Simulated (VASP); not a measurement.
Run report: PbSe, geometry relaxation

PbSe (Fm-3m, 2 atoms in the cell), computed with DFT, plane waves, PAW, settings varied from a PBE run (VASP 6.6.1).

The structure was built on a prototype by a generator.

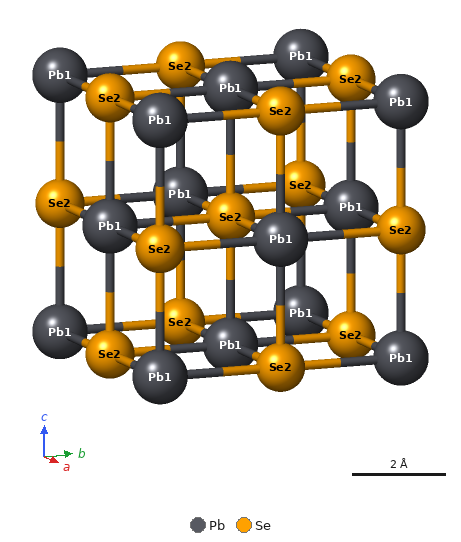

The input geometry (ball-and-stick view of the cell 4 times as large as that of the calculation, set on its symmetry axes, seen slightly off an axis; atoms are numbered from 1 in the order of the input). Near neighbours in the crystal (not all of them lie inside the picture): Pb has 6 Se at 2.83 Å; Se has 6 Pb at 2.83 Å.

**Key numbers**

```tsv
quantity	value
outcome	converged
space group (tolerance 0.01 Å)	Fm-3m (225)
electrons treated	20
free energy	43.0212 eV
Fermi energy	4.871 eV
pressure	0.00 GPa
final volume	58.59 Å³
largest force (length of the vector) at the end	under 0.001 eV/Å
final cell	a = 4.360 Å, b = 4.360 Å, c = 4.360 Å, α = 60.00°, β = 60.00°, γ = 60.00°
hardware	1 CPU thread, shared host
wall time	2.8 min
peak memory	0.21 GiB
```

**Remarks**

Settings noted for this run: METAGGA = RTPSS; GGA = null. Spin–orbit coupling is left out, which matters for Pb. The volume changed by more than 5 % on the plane waves of the start, so the result carries a basis error; a second relaxation from the end is advised.

**INCAR**
```
ENCUT = 600.000000
SIGMA = 0.020000
EDIFF = 1.00e-07
EDIFFG = -5.00e-03
PREC = Accurate
IBRION = 2
ISIF = 3
ISMEAR = -1
NBANDS = 17
NELM = 120
NSW = 40
LASPH = .TRUE.
LCHARG = .FALSE.
LWAVE = .FALSE.
LREAL = .FALSE.
METAGGA = RTPSS
```

**KPOINTS**
```
KPOINTS created by Atomic Simulation Environment
0
Gamma
8 8 8
0 0 0
```

**POSCAR**
```
Pb Se
 1.0000000000000000
     0.0000000000000000    2.8250139999999999    2.8250139999999999
     2.8250139999999999    0.0000000000000000    2.8250139999999999
     2.8250139999999999    2.8250139999999999    0.0000000000000000
 Pb  Se
   1   1
Cartesian
  0.0000000000000000  0.0000000000000000  0.0000000000000000
  2.8250139999999999  2.8250139999999999  2.8250139999999999
```

Command:
```bash
mpirun -np 1 vasp_std
```

**OSZICAR**
```
N       E                     dE             d eps       ncg     rms          rms(c)
DAV:   1     0.210054497180E+03    0.21005E+03   -0.10684E+04   987   0.144E+03
DAV:   2     0.518961437395E+02   -0.15816E+03   -0.15312E+03   989   0.350E+02
DAV:   3     0.406558213471E+02   -0.11240E+02   -0.11155E+02  1343   0.101E+02
DAV:   4     0.404154420327E+02   -0.24038E+00   -0.24012E+00  1175   0.138E+01
DAV:   5     0.404096914911E+02   -0.57505E-02   -0.57499E-02  1429   0.232E+00    0.494E+00
DAV:   6     0.436500668490E+02    0.32404E+01   -0.11621E+01   987   0.369E+01    0.261E+00
DAV:   7     0.437171613704E+02    0.67095E-01   -0.32299E-01  1346   0.547E+00    0.187E+00
DAV:   8     0.437904626407E+02    0.73301E-01   -0.29392E-01  1450   0.393E+00    0.109E+00
DAV:   9     0.437808520642E+02   -0.96106E-02   -0.44403E-02  1222   0.140E+00    0.847E-01
DAV:  10     0.437824615686E+02    0.16095E-02   -0.68550E-03  1284   0.142E+00    0.195E-01
DAV:  11     0.437831003144E+02    0.63875E-03   -0.36577E-03  1379   0.334E-01    0.295E-02
DAV:  12     0.437830424773E+02   -0.57837E-04   -0.26706E-04  1349   0.162E-01    0.491E-02
DAV:  13     0.437830419890E+02   -0.48827E-06   -0.21111E-06  1224   0.142E-02    0.334E-02
DAV:  14     0.437830442378E+02    0.22488E-05   -0.90749E-06  1119   0.165E-02    0.219E-03
DAV:  15     0.437830442707E+02    0.32904E-07   -0.69553E-07  1308   0.578E-03
   1 F= 0.43783044E+02 E0= 0.43783044E+02  d E =0.437830E+02
       N       E                     dE             d eps       ncg     rms          rms(c)
DAV:   1     0.215512574432E+02   -0.22232E+02   -0.11501E+03  1228   0.727E+02    0.264E+01
DAV:   2     0.381379898408E+02    0.16587E+02   -0.71988E+01  1205   0.104E+02    0.114E+01
DAV:   3     0.432212697208E+02    0.50833E+01   -0.23250E+01  1240   0.604E+01    0.190E+00
DAV:   4     0.432291921744E+02    0.79225E-02   -0.65585E-01  1260   0.740E+00    0.840E-01
DAV:   5     0.432518320476E+02    0.22640E-01   -0.13476E-01  1226   0.286E+00    0.414E-01
DAV:   6     0.432555074208E+02    0.36754E-02   -0.74305E-03  1305   0.899E-01    0.184E-01
DAV:   7     0.432558774422E+02    0.37002E-03   -0.63000E-04  1027   0.193E-01    0.231E-02
DAV:   8     0.432558216346E+02   -0.55808E-04   -0.14276E-04  1367   0.149E-01    0.149E-02
DAV:   9     0.432558180473E+02   -0.35872E-05   -0.11463E-05  1115   0.307E-02    0.651E-03
DAV:  10     0.432558190840E+02    0.10366E-05   -0.52239E-06  1107   0.244E-02    0.950E-04
DAV:  11     0.432558188102E+02   -0.27376E-06   -0.24375E-07  1292   0.502E-03    0.569E-04
DAV:  12     0.432558185881E+02   -0.22213E-06   -0.58723E-08   848   0.285E-03    0.103E-04
DAV:  13     0.432558185152E+02   -0.72863E-07   -0.56404E-09   559   0.710E-04
   2 F= 0.43255819E+02 E0= 0.43255819E+02  d E =-.527226E+00
       N       E                     dE             d eps       ncg     rms          rms(c)
DAV:   1     0.382846956863E+02   -0.49711E+01   -0.13309E+02  1269   0.144E+02    0.128E+01
DAV:   2     0.423641065722E+02    0.40794E+01   -0.75658E+00  1270   0.549E+01    0.468E+00
DAV:   3     0.430351117016E+02    0.67101E+00   -0.29827E+00  1266   0.263E+01    0.104E+00
DAV:   4     0.430248997495E+02   -0.10212E-01   -0.81642E-02  1041   0.240E+00    0.570E-01
DAV:   5     0.430210392734E+02   -0.38605E-02   -0.10070E-02  1165   0.627E-01    0.152E-01
DAV:   6     0.430212114623E+02    0.17219E-03   -0.62439E-04  1231   0.248E-01    0.590E-02
DAV:   7     0.430212196550E+02    0.81927E-05   -0.57236E-05  1136   0.466E-02    0.123E-02
DAV:   8     0.430212093774E+02   -0.10278E-04   -0.16657E-05  1235   0.598E-02    0.446E-03
DAV:   9     0.430212106786E+02    0.13012E-05   -0.23176E-06  1397   0.239E-02    0.140E-03
DAV:  10     0.430212111230E+02    0.44441E-06   -0.36998E-07  1052   0.403E-03    0.654E-04
DAV:  11     0.430212110559E+02   -0.67107E-07   -0.15965E-08   546   0.999E-04
   3 F= 0.43021211E+02 E0= 0.43021211E+02  d E =-.761833E+00
       N       E                     dE             d eps       ncg     rms          rms(c)
DAV:   1     0.430176877013E+02   -0.35234E-02   -0.12471E-01  1267   0.548E+00    0.344E-01
DAV:   2     0.430206643722E+02    0.29767E-02   -0.52508E-03  1264   0.113E+00    0.140E-01
DAV:   3     0.430213203139E+02    0.65594E-03   -0.28617E-03  1265   0.787E-01    0.310E-02
DAV:   4     0.430213281171E+02    0.78031E-05   -0.80792E-05  1216   0.106E-01    0.130E-02
DAV:   5     0.430213348664E+02    0.67493E-05   -0.16480E-05  1314   0.448E-02    0.470E-03
DAV:   6     0.430213357296E+02    0.86323E-06   -0.94584E-07  1301   0.137E-02    0.747E-04
DAV:   7     0.430213350895E+02   -0.64009E-06   -0.58941E-08   577   0.220E-03    0.169E-04
DAV:   8     0.430213350323E+02   -0.57276E-07   -0.82447E-09   524   0.127E-03
   4 F= 0.43021335E+02 E0= 0.43021335E+02  d E =-.761709E+00
       N       E                     dE             d eps       ncg     rms          rms(c)
DAV:   1     0.430180829394E+02   -0.32522E-02   -0.10581E-01  1267   0.500E+00    0.319E-01
DAV:   2     0.430206720277E+02    0.25891E-02   -0.44874E-03  1263   0.106E+00    0.129E-01
DAV:   3     0.430212297972E+02    0.55777E-03   -0.24299E-03  1265   0.728E-01    0.289E-02
DAV:   4     0.430212120227E+02   -0.17775E-04   -0.67363E-05  1215   0.960E-02    0.123E-02
DAV:   5     0.430212045355E+02   -0.74871E-05   -0.13126E-05  1304   0.385E-02    0.411E-03
DAV:   6     0.430212038467E+02   -0.68877E-06   -0.65877E-07  1297   0.107E-02    0.702E-04
DAV:   7     0.430212044795E+02    0.63272E-06   -0.46154E-08   541   0.177E-03    0.156E-04
DAV:   8     0.430212045082E+02    0.28738E-07   -0.70085E-09   513   0.125E-03
   5 F= 0.43021205E+02 E0= 0.43021205E+02  d E =-.130524E-03
       N       E                     dE             d eps       ncg     rms          rms(c)
DAV:   1     0.430211164974E+02   -0.87982E-04   -0.27990E-03  1275   0.818E-01    0.517E-02
DAV:   2     0.430211813730E+02    0.64876E-04   -0.11815E-04  1263   0.171E-01    0.209E-02
DAV:   3     0.430211961231E+02    0.14750E-04   -0.64228E-05  1265   0.118E-01    0.468E-03
DAV:   4     0.430211980510E+02    0.19279E-05   -0.18004E-06  1216   0.158E-02    0.197E-03
DAV:   5     0.430211991441E+02    0.10931E-05   -0.34560E-07   837   0.649E-03    0.675E-04
DAV:   6     0.430211992597E+02    0.11563E-06   -0.24024E-08   509   0.213E-03    0.108E-04
DAV:   7     0.430211991614E+02   -0.98328E-07   -0.53976E-09   497   0.736E-04
   6 F= 0.43021199E+02 E0= 0.43021199E+02  d E =-.135871E-03
```

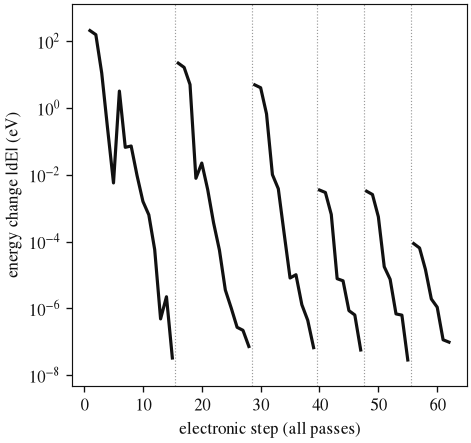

Convergence of the self-consistent field: energy change |dE| against the electronic step. Each stretch between dotted lines is the SCF of one geometry step of a relaxation. The 6 ionic steps take 7 to 15 electronic steps each. The density is held fixed in the first few steps, and dE rises again when its update begins.

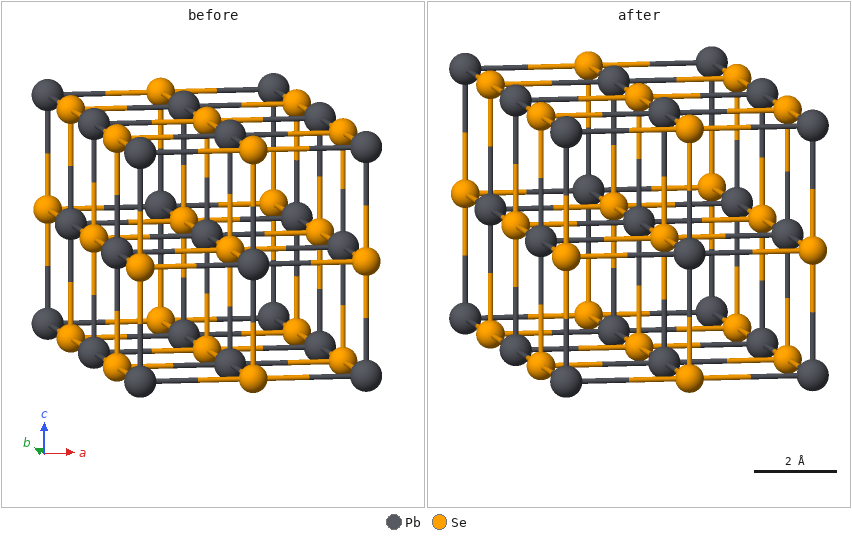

Before (left) and after (right) the relaxation, at one scale (ball-and-stick view of the cell 4 times as large as that of the calculation, set on its symmetry axes, repeated 1 × 2 × 1, seen slightly off an axis). The atoms keep their places relative to the cell (all moves are under 0.005 Å). Cell: a = b = c 5.650 → 6.165 Å (+9.1 %). Volume +29.9 %. Among the contacts that change: Pb1–Se2 2.825 → 3.083 Å. The space group stays Fm-3m (No. 225). (Atoms are counted from 1 in the order of the input.)

**Parts of OUTCAR**
```
k-points           NKPTS =     29   k-points in BZ     NKDIM =     29   number of bands    NBANDS=     17

   NELECT =      20.0000    total number of electrons

   dimension x,y,z NGX =    32 NGY =   32 NGZ =   32
   dimension x,y,z NGXF=    64 NGYF=   64 NGZF=   64

  energy-cutoff  :      600.00
  volume of cell :       58.59
      direct lattice vectors                 reciprocal lattice vectors
     0.000000000  3.082644805  3.082644805    -0.162198382  0.162198382  0.162198382
     3.082644805  0.000000000  3.082644805     0.162198382 -0.162198382  0.162198382
     3.082644805  3.082644805  0.000000000     0.162198382  0.162198382 -0.162198382

 k-points in reciprocal lattice and weights: KPOINTS created by Atomic Simulation Env
   0.00000000  0.00000000  0.00000000       0.002
   0.12500000  0.00000000  0.00000000       0.016
   0.25000000  0.00000000  0.00000000       0.016
   0.37500000  0.00000000  0.00000000       0.016
   0.50000000  0.00000000  0.00000000       0.008
   0.12500000  0.12500000  0.00000000       0.012
   0.25000000  0.12500000  0.00000000       0.047
   0.37500000  0.12500000  0.00000000       0.047
   0.50000000  0.12500000  0.00000000       0.047
  -0.37500000  0.12500000  0.00000000       0.047
  -0.25000000  0.12500000  0.00000000       0.047
  -0.12500000  0.12500000  0.00000000       0.023
   0.25000000  0.25000000  0.00000000       0.012
   0.37500000  0.25000000  0.00000000       0.047
   0.50000000  0.25000000  0.00000000       0.047
  -0.37500000  0.25000000  0.00000000       0.047
  -0.25000000  0.25000000  0.00000000       0.023
   0.37500000  0.37500000  0.00000000       0.012
   0.50000000  0.37500000  0.00000000       0.047
  -0.37500000  0.37500000  0.00000000       0.023
   0.50000000  0.50000000  0.00000000       0.006
   0.37500000  0.25000000  0.12500000       0.047
   0.50000000  0.25000000  0.12500000       0.094
  -0.37500000  0.25000000  0.12500000       0.047
   0.50000000  0.37500000  0.12500000       0.047
  -0.37500000  0.37500000  0.12500000       0.094
  -0.25000000  0.37500000  0.12500000       0.047
  -0.37500000  0.50000000  0.12500000       0.023
  -0.25000000  0.50000000  0.25000000       0.012

 E-fermi :   4.8706

 k-point     1 :       0.0000    0.0000    0.0000
  band No.  band energies     occupation
      1     -12.1945      2.00000
      2     -12.1945      2.00000
      3     -12.1945      2.00000
      4     -12.1886      2.00000
      5     -12.1886      2.00000
      6      -8.8922      2.00000
      7      -1.5500      2.00000
      8       2.9170      2.00000
      9       2.9170      2.00000
     10       2.9170      2.00000
     11       9.5217      0.00000
     12       9.5217      0.00000
     13       9.5217      0.00000
     14      11.2988      0.00000
     15      11.2988      0.00000
     16      11.2988      0.00000
     17      12.6465      0.00000

 k-point     2 :       0.1250    0.0000    0.0000
  band No.  band energies     occupation
      1     -12.1940      2.00000
      2     -12.1940      2.00000
      3     -12.1940      2.00000
      4     -12.1880      2.00000
      5     -12.1880      2.00000
      6      -8.7772      2.00000
      7      -1.9322      2.00000
      8       2.9525      2.00000
      9       2.9525      2.00000
     10       3.1796      2.00000
     11       8.4121      0.00000
     12       8.8645      0.00000
     13       8.8645      0.00000
     14      11.0057      0.00000
     15      11.6506      0.00000
     16      11.6506      0.00000
     17      13.8245      0.00000

 k-point     3 :       0.2500    0.0000    0.0000
  band No.  band energies     occupation
      1     -12.2013      2.00000
      2     -12.2013      2.00000
      3     -12.1929      2.00000
      4     -12.1779      2.00000
      5     -12.1779      2.00000
      6      -8.4628      2.00000
      7      -2.7789      2.00000
      8       3.0569      2.00000
      9       3.0569      2.00000
     10       3.7072      2.00000
     11       6.9000      0.00000
     12       7.7687      0.00000
     13       7.7687      0.00000
     14      11.1506      0.00000
     15      12.5365      0.00000
     16      12.5365      0.00000
     17      15.7254      0.00000

 k-point     4 :       0.3750    0.0000    0.0000
  band No.  band energies     occupation
      1     -12.2092      2.00000
      2     -12.2092      2.00000
      3     -12.1921      2.00000
      4     -12.1670      2.00000
      5     -12.1670      2.00000
      6      -8.0706      2.00000
      7      -3.6084      2.00000
      8       3.1977      2.00000
      9       3.1977      2.00000
     10       4.2374      2.00000
     11       5.7315      0.00000
     12       6.9162      0.00000
     13       6.9162      0.00000
     14      12.0710      0.00000
     15      13.8701      0.00000
     16      13.8701      0.00000
     17      16.0841      0.00000

 k-point     5 :       0.5000    0.0000    0.0000
  band No.  band energies     occupation
      1     -12.2125      2.00000
      2     -12.2125      2.00000
      3     -12.1919      2.00000
      4     -12.1624      2.00000
      5     -12.1624      2.00000
      6      -7.8705      2.00000
      7      -3.9713      2.00000
      8       3.2717      2.00000
      9       3.2717      2.00000
     10       4.6783      1.99987
     11       5.0630      0.00013
     12       6.5909      0.00000
     13       6.5909      0.00000
     14      13.0550      0.00000
     15      14.9259      0.00000
     16      15.1010      0.00000
     17      15.1010      0.00000

 [... the levels of 23 k-points are left out ...]

 k-point    29 :      -0.2500    0.5000    0.2500
  band No.  band energies     occupation
      1     -12.2749      2.00000
      2     -12.1890      2.00000
      3     -12.1830      2.00000
      4     -12.1830      2.00000
      5     -12.1524      2.00000
      6      -7.4895      2.00000
      7      -3.1812      2.00000
      8       0.5557      2.00000
      9       0.5557      2.00000
     10       3.9361      2.00000
     11       6.7653      0.00000
     12       9.6462      0.00000
     13       9.6462      0.00000
     14      12.4672      0.00000
     15      12.4672      0.00000
     16      16.7681      0.00000
     17      17.5250      0.00000

  Total        0.0005494      0.0005494      0.0005494      0.0000000      0.0000000      0.0000000
  in kB        0.0150239      0.0150239      0.0150239      0.0000000      0.0000000      0.0000000
  external PRESSURE =       0.0150239 kB  Pullay stress =       0.0000000 kB

 POSITION                                       TOTAL-FORCE (eV/Angst)
 -----------------------------------------------------------------------------------
      3.08264      0.00000      3.08264        -0.000000      0.000000     -0.000000
      3.08264      3.08264      3.08264         0.000000     -0.000000      0.000000
 -----------------------------------------------------------------------------------
    total drift:                                0.000000     -0.000000     -0.000000

  FREE ENERGIE OF THE ION-ELECTRON SYSTEM (eV)
  ---------------------------------------------------
  free  energy   TOTEN  =        43.0211991614 eV

  energy  without entropy=       43.0211996027  energy(sigma->0) =       43.02119938
```

**CONTCAR**
```
Pb Se
   1.00000000000000
     0.0000000000000000    3.0826448046054238    3.0826448046054238
     3.0826448046054238    0.0000000000000000    3.0826448046054238
     3.0826448046054238    3.0826448046054238    0.0000000000000000
  Pb              Se
     1     1
Direct
     0.0000000000000000    1.0000000000000000    0.0000000000000000
     0.5000000000000000    0.5000000000000000    0.5000000000000000

  0.00000000E+00  0.00000000E+00  0.00000000E+00
  0.00000000E+00  0.00000000E+00  0.00000000E+00
```

Hardware used: one MPI rank of Intel Xeon 6975P-C. The machine was shared with other jobs.
